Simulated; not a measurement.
## GdMg: 7 runs along one coordinate

System: GdMg (2 atoms in the cell).
Method: DFT PBE, scalar-relativistic, plane waves, PAW, spin-polarised.

The 7 runs differ only in the geometry, by an even scaling of the cell at fixed fractional positions. The structure was built on a prototype by a generator; it need not be a known phase.

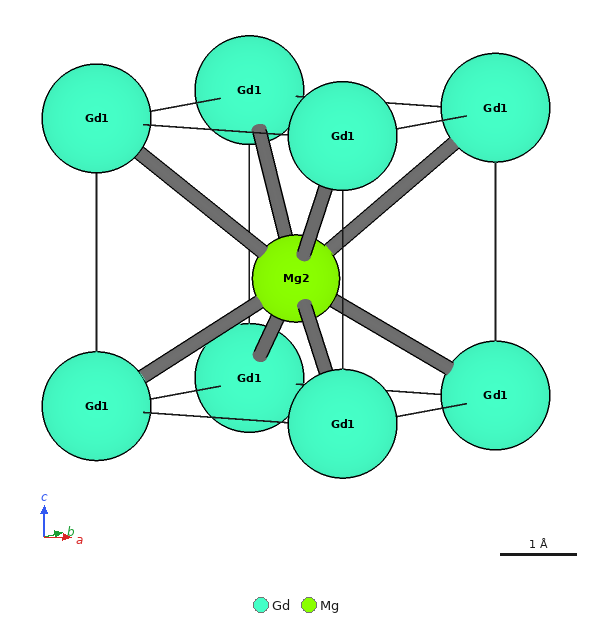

Figure 1. The structure of run 4 (ball-and-stick view of the cell of the calculation, set on other vectors, seen at an oblique angle; atoms are numbered from 1 in the order of the input).

## Input of run 4
```yaml
crystal:
  lattice:
    - [3.8367030349, 0.0, 0.0]
    - [0.0, 3.8367030349, 0.0]
    - [0.0, 0.0, 3.8367030349]
  atoms:
    - { symbol: Gd, position: [0.0100189902, 0.0, 0.0], spin: 7.92 }
    - { symbol: Mg, position: [0.4351787204, 0.5, 0.5] }
basis:
  ecutwfc: 420
kpoints:
  mp_grid: { grid: [12, 12, 12] }
hamiltonian:
  xc: pbe
scf:
  occupations: { method: gaussian, width: 0.15 }
output:
  forces: true
  stress: true
  eigenvalues: true
  populations: true
magnetization:
  spin_polarized: true
```

Command:
```bash
dft run input.yaml --threads 4 --pin off --max-ram 10240MiB --backend cpu --events-out ev --progress --plain --runs-dir out
```

Lattice vectors (Å) and fractional positions of run 4:
```
   3.836703    0.000000    0.000000
   0.000000    3.836703    0.000000
   0.000000    0.000000    3.836703
Gd  0.010019  0.000000  0.000000
Mg  0.435179  0.500000  0.500000
```

Run 2 differs from it as follows:
```diff
-    - [3.8367030349, 0.0, 0.0]
-    - [0.0, 3.8367030349, 0.0]
-    - [0.0, 0.0, 3.8367030349]
+    - [3.7726300942, 0.0, 0.0]
+    - [0.0, 3.7726300942, 0.0]
+    - [0.0, 0.0, 3.7726300942]
```

## Results, with one run withheld

```tsv
run	volume per atom (Å³)	free energy per atom, from the lowest run given (meV)	pressure (GPa)
1	26.173	30.98	4.06
2	26.847	?	?
3	27.541	6.58	1.74
4	28.239	1.22	0.74
5	28.948	0.00	−0.17
6	29.677	2.70	−1.00
7	30.410	9.00	−1.74
```

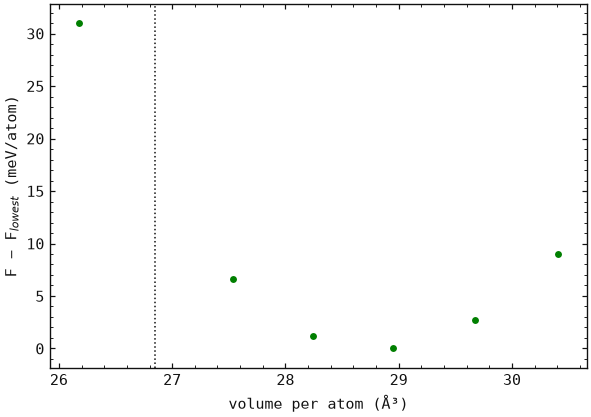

Figure 2. Free energy per atom of the runs given; the dotted line marks run 2.

Estimate the energy of run 2 from the others.

A cubic polynomial in V^(−2/3) (the Birch–Murnaghan form), fitted to the 6 runs given, misses them by under 0.01 meV per atom. With x = V^(−2/3) − 0.10733 Å⁻², it reads F = 0.46799 + 1169.3 x + 6.3257e+05 x² − 1.0663e+06 x³ (meV per atom). At run 2 it gives 16.48 meV per atom, and the run itself gives 16.48. The slope of the fit gives a pressure −dF/dV of 2.85 GPa there, and the run prints 2.85 GPa. The fit has its minimum at 28.810 Å³ per atom, where V d²F/dV² gives 35.6 GPa. Cell shape and fractional positions are held, so this is the stiffness under even scaling; the relaxed bulk modulus wasn't computed.

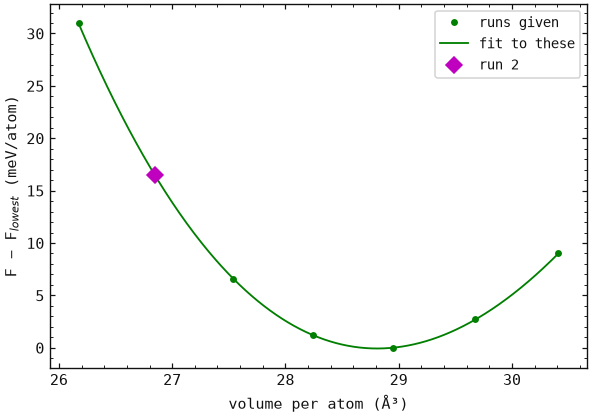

Figure 3. The fit and the withheld run.

## Output, shortened to warnings, some set-up lines, iterations and results (run 2)
```
Warning: where an SCF of this run starts from atoms to list the orders of its open shells, Gd (site 0, from 0) starts with 6.64 μB on its 4f shell and 0.64 μB on its 5d shell, in the place of the 7.92 μB that the deck gives it: its open shells can hold no more by Hund's first rule. To start from spheres of the given moment, type scf.initial_density.shell_occupations: []
Basis set: ecut = 420 eV, 1021 PW (Γ), exchange–correlation on 54×54×54 points (8 copies of the dense FFT grid, shifted against one another)
Symmetry: 8 space group operations
k-points: 196 of 1728 (time reversal used)
Initial density: superposition of atomic densities (chi_scale 0.1, normalization cell)
[...]
SCF iter   1: F=—  HF=-11255.868178 eV  |F-HF|=—  |Δ(HF+E_count)|=         —  Δρ=2.16e-2 (↑8.81e-3 ↓2.16e-2)  dr2=2.15e-1  dr2_m=8.69e-2  M=7.290 μB ∫|m|=7.292 μB  β_m=0.30  …
SCF iter   2: F=—  HF=-11255.924143 eV  |F-HF|=—  |Δ(HF+E_count)|=   5.60e-2  Δρ=1.84e-2 (↑7.27e-3 ↓1.84e-2)  dr2=1.63e-1  dr2_m=6.21e-2  M=7.320 μB ∫|m|=7.323 μB  β_m=0.40  …
SCF iter   3: F=—  HF=-11256.050246 eV  |F-HF|=—  |Δ(HF+E_count)|=   1.26e-1  Δρ=7.91e-3 (↑3.09e-3 ↓7.91e-3)  dr2=3.28e-2  dr2_m=1.15e-2  M=7.450 μB ∫|m|=7.455 μB  β_m=0.82  …
SCF iter   4: F=—  HF=-11256.081139 eV  |F-HF|=—  |Δ(HF+E_count)|=   3.09e-2  Δρ=6.52e-4 (↑6.52e-4 ↓5.89e-4)  dr2=5.32e-4  dr2_m=7.76e-5  M=7.586 μB ∫|m|=7.593 μB  β_m=0.84  …
SCF iter   5: F=—  HF=-11256.081472 eV  |F-HF|=—  |Δ(HF+E_count)|=   3.33e-4  Δρ=6.25e-4 (↑6.25e-4 ↓3.11e-4)  dr2=3.37e-4  dr2_m=2.69e-5  M=7.593 μB ∫|m|=7.599 μB  β_m=0.69  …
SCF iter   6: F=—  HF=-11256.081243 eV  |F-HF|=—  |Δ(HF+E_count)|=   2.28e-4  Δρ=2.18e-4 (↑2.18e-4 ↓1.57e-4)  dr2=5.57e-5  dr2_m=6.47e-6  M=7.597 μB ∫|m|=7.604 μB  β_m=0.84  …
SCF iter   7: F=—  HF=-11256.081257 eV  |F-HF|=—  |Δ(HF+E_count)|=   1.40e-5  Δρ=7.47e-5 (↑7.47e-5 ↓6.07e-5)  dr2=8.38e-6  dr2_m=8.49e-7  M=7.602 μB ∫|m|=7.608 μB  β_m=0.92  …
SCF iter   8: F=—  HF=-11256.081261 eV  |F-HF|=—  |Δ(HF+E_count)|=   4.06e-6  Δρ=1.98e-5 (↑1.29e-5 ↓1.98e-5)  dr2=6.22e-7  dr2_m=2.57e-8  M=7.604 μB ∫|m|=7.611 μB  β_m=0.92  …
SCF iter   9: F=—  HF=-11256.081261 eV  |F-HF|=—  |Δ(HF+E_count)|=   6.77e-8  Δρ=5.23e-6 (↑4.74e-6 ↓5.23e-6)  dr2=2.27e-8  dr2_m=6.51e-9  M=7.605 μB ∫|m|=7.611 μB  β_m=0.96  …
SCF iter  10: F=-11256.081262 eV  HF=-11256.081262 eV  |F-HF|=1.83e-9  |Δ(HF+E_count)|=   6.27e-8  Δρ=3.39e-6 (↑2.26e-6 ↓3.39e-6)  dr2=5.56e-9  dr2_m=2.25e-9  M=7.605 μB …
SCF 1 converged in 10 iterations: F = -11256.081262 eV  dr2 = 5.56e-9
the search or the solves at the SCF's close seem to have found levels that the self-consistency loop had missed (the run counts 2). By its estimate they hold under 1e-12 electrons; where the run keeps them, the occupations were computed again with them
SCF converged after 10 iterations
Magnetization: 7.6047 μB (17.8023 up, 10.1977 down)
Absolute magnetization: 7.6118 μB (∫|ρ↑−ρ↓|, with the PAW one-centre terms)
Spin contamination: 0.0198 ħ² per cell (⟨S²⟩ above its minimum at these occupations)
Per-site moments (μB) at R_I (Å): [(7.169378864625923, 1.2840012497370448), (0.030280371505409184, 1.2840012497370448)]
Free energy (F): -11256.081262 eV
Harris-Foulkes:  -11256.081262 eV  (|F-HF|=1.83e-9)
Internal energy: -11256.056702 eV  (E = F + TS)
E sigma→0 (E₀):  -11256.068982 eV
Entropy (-TS):   -0.024559 eV (-12.280 meV/atom)
Fermi energy:    9.890011 eV
--- Per-component energies (eV) ---
  E_band       = -383.125433
  E_kinetic    = 478.161027
  E_local      = -3729.212363  (includes V_loc(G=0)·N_el)
  E_nonlocal   = 385.792211
  E_hartree    = 1451.723477
  E_xc         = -261.772356
  E_vxc        = -289.718322  (∫ρ·V_xc dr)
  E_paw        = -6741.839870  (= ΣΔE_a)
  E_vpaw       = -131.591394  (= ΣTr[D̂ρ^β])
  E_aug_tail   = -0.000003  (compensation charges beyond the density's cutoff)
  E_ewald      = -2838.908825
  E_smearing   = -0.024559  (= −TS)
  E_closure    = 0.000000  (closes the sum)
  Σ components = -11256.081262   (vs F -11256.081262, Δ=0.00e0)
--- Forces (eV/Å), atoms counted from 1 ---
  atom   1  Gd    -1.02116697    -0.00000000     0.00000000
  atom   2  Mg     1.02117458     0.00000000     0.00000000
  max |Σ_I F_I| component: 7.60e-6 eV/Å
--- Stress (GPa, compression-positive) ---
        2.043077       0.000000       0.000000
        0.000000       3.258826       0.000000
        0.000000       0.000000       3.258826
  P = ⅓ Tr σ = 2.8536 GPa (28.536 kbar)
--- Löwdin populations: 2 sites ---
  site symbol       q [e]    m [muB]
     0     Gd     18.7074     7.5773
     1     Mg      8.9764    -0.0257
  spilling = 0.011295 (of n_electrons = 28.000000)
```

Time and hardware: 7 timed runs behind this (PBE single point; inputs of 2 atoms) took 30 to 39 s of wall time each (median 34 s), on 4 threads of Intel Xeon at 2.5 GHz (Skylake/Cascade Lake). The hosts were shared with other jobs. The program was a development build.
